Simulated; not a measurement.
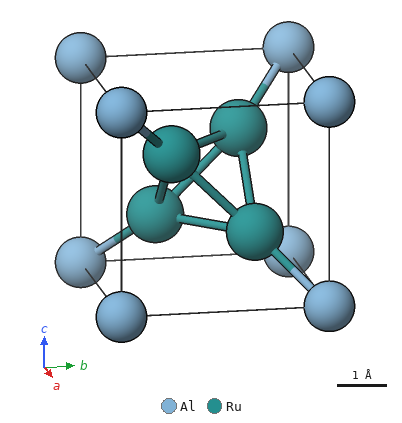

Ball-and-stick drawing of the structure, looking slightly off an axis. One conventional unit cell is outlined, and atoms on its boundary appear in each equivalent place. Cell: a = 4.36 Å, b = 4.36 Å, c = 4.36 Å, α = 90.00°, β = 90.00°, γ = 90.00°.

Origin of the cell: a structure type filled with these elements by a generator (whether the compound takes this form wasn't checked). Earlier steps of the study may have refined or changed the cell and positions. It went into a calculation with the program.

Question: Caption:

Answer: Its composition is AlRu₄. Its lattice is primitive cubic, its space group P-43m (No. 215). With Z = 1, the cell contains 1 Al, 4 Ru. The Al atoms are each bonded to four Ru in a tetrahedral arrangement at about 2.3 Å. The neighbours of Ru are three Ru and one Al (about 2.5 Å to Ru, 2.3 Å to Al). Some metal-metal contacts may not be counted. The bonds build a three-dimensional framework.

Computed with DFT PBE, scalar-relativistic, plane waves, PAW. Settings: plane waves up to 420 eV, k-points on a 10×10×10 grid, Gaussian smearing of 0.1 eV, no spin polarisation.

Question: Does it come out as a metal, or with a gap?

Answer: No gap: in this calculation bands cross the Fermi level.

Question: How are the electrons shared out in a Bader analysis?

Answer: Al +1.78 e; Ru -0.44 e.

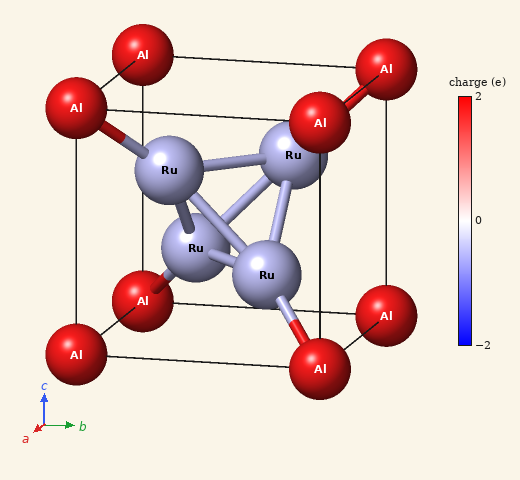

The atoms coloured by those charges. The run's cell of 5 atoms is drawn.

Question: Is the structure relaxed at this level of theory?

Answer: Yes. All forces vanish to within 0.01 eV/Å. The pressure is 0.0 GPa, close to zero.

Cost: the PBE single point behind this (5 atoms in its input) took 1.8 min (wall time) on one thread of Arm Neoverse V1, with a peak memory of 0.46 GiB. Command: `dft run input.yaml --threads 1 --pin off --max-ram 2048MiB --backend cpu --events-out ev --progress --plain --runs-dir out`. The host was shared with other jobs. The program was a development build.
